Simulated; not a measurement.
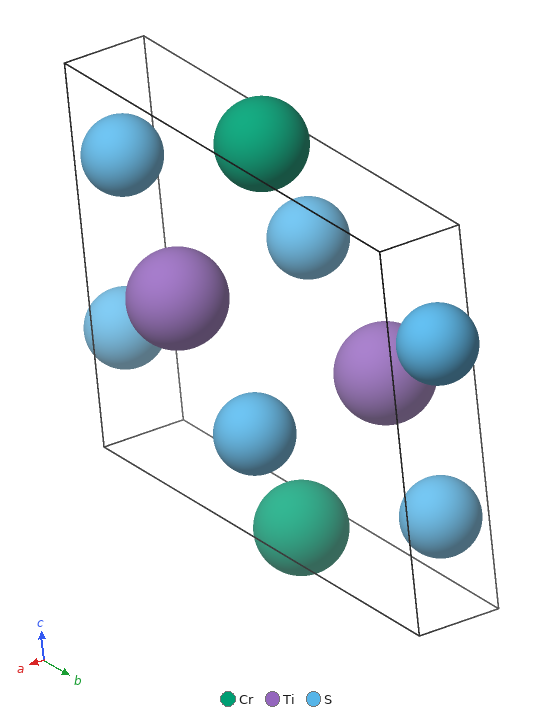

Crystal structure, spheres-only style, seen slightly off an axis. The lines enclose the simulation cell; boundary atoms appear with their images.

```yaml
crystal:
  lattice:
    - [0.00000, 3.48521, 0.00000]
    - [6.05326, 0.00000, 0.00000]
    - [-2.92261, 1.74260, -5.67525]
  atoms:
    - { symbol: Cr, position: [0.50000, 0.50000, 0.00000] }
    - { symbol: Ti, position: [0.24200, 0.76730, 0.51600] }
    - { symbol: Ti, position: [0.75800, 0.23270, 0.48400] }
    - { symbol: S, position: [0.87000, 0.47800, 0.26000] }
    - { symbol: S, position: [0.13000, 0.52200, 0.74000] }
    - { symbol: S, position: [0.38100, 0.94200, 0.23800] }
    - { symbol: S, position: [0.61900, 0.05800, 0.76200] }
```

All computed values are from the program, DFT, PAW plane waves, PBE. Settings: wavefunction cutoff 420 eV, k-point mesh 5×4×3, Gaussian smearing of 0.056 eV, spinor wavefunctions. The state is ferromagnetic.

Q: What net charge does each kind of atom have (Bader)?

A: Ti +1.59 e; Cr +1.15 e; S -1.12 to -1.04 e.

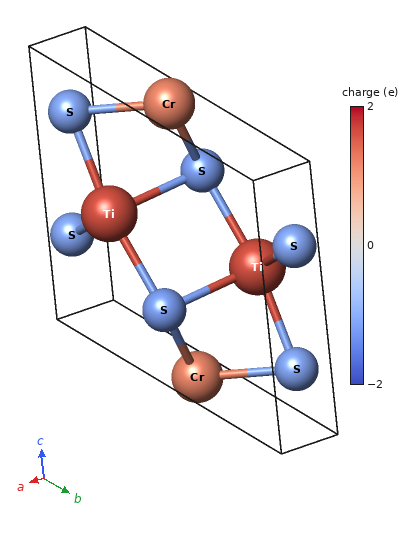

The atoms coloured by those charges.

The structure is a generated cell, made by putting these elements into a known structure type (the compound may or may not exist in this form); no relaxation was done. A calculation with the program used it as input.

Run time: the run behind this (7 atoms in its input) took 45 s on 4 threads (processor not recorded). The program was a development build.
